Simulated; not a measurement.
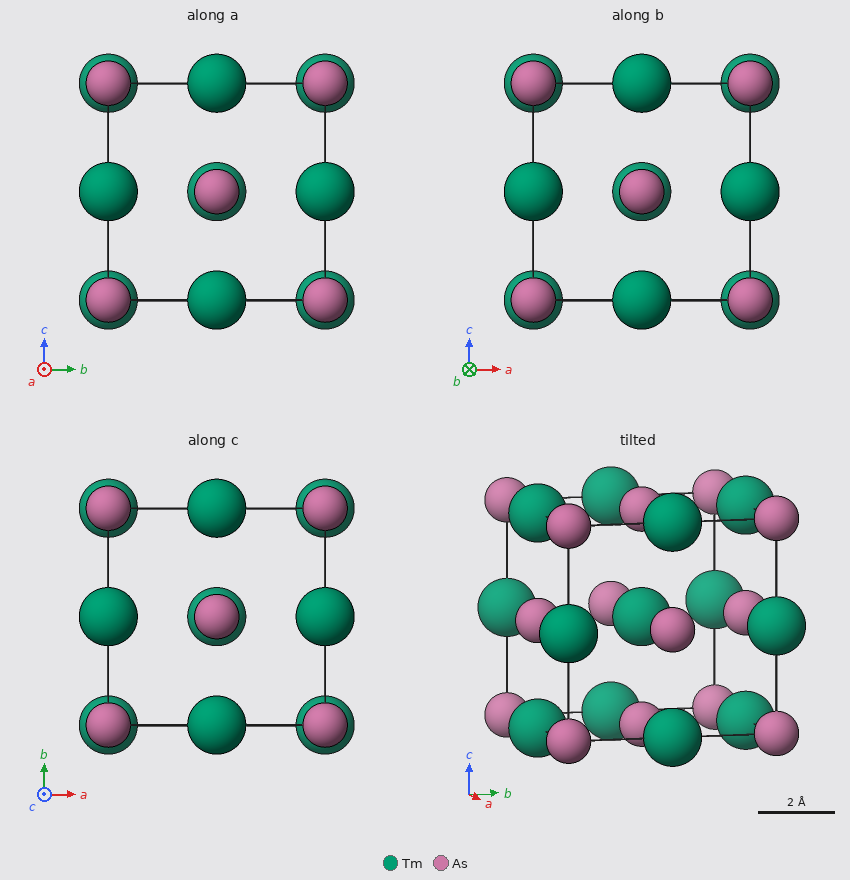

Spheres-only model, viewed along the a axis, along the b axis, along the c axis and slightly off an axis. One conventional unit cell is outlined, and atoms on its boundary appear in each equivalent place.

Lattice parameters: a = 5.736 Å, b = 5.736 Å, c = 5.736 Å, α = 90.00°, β = 90.00°, γ = 90.00°. Put a along x and b in the xy plane.

**Give the structure in the form of a POSCAR file.**

```
Tm As
1.0
     5.736    0.000    0.000
     0.000    5.736    0.000
     0.000    0.000    5.736
Tm As
4 4
Direct
  0.5000 0.0000 0.0000
  0.5000 0.5000 0.5000
  0.0000 0.0000 0.5000
  0.0000 0.5000 0.0000
  0.0000 0.0000 0.0000
  0.0000 0.5000 0.5000
  0.5000 0.0000 0.5000
  0.5000 0.5000 0.0000
```

The initial geometry was a random cell made by a generator, so it need not be a real form of the compound. What is shown is the relaxed result from the program, DFT PBE, scalar-relativistic, plane waves, PAW; 4f electrons in the core of a trivalent norm-conserving potential.

Run time: the PBE cell relaxation behind this (2 atoms in its input) took 1.8 min on one thread of Intel Xeon at 2.5 GHz (Skylake/Cascade Lake), with a peak memory of 0.52 GiB. The host was shared with other jobs. The program was a development build.
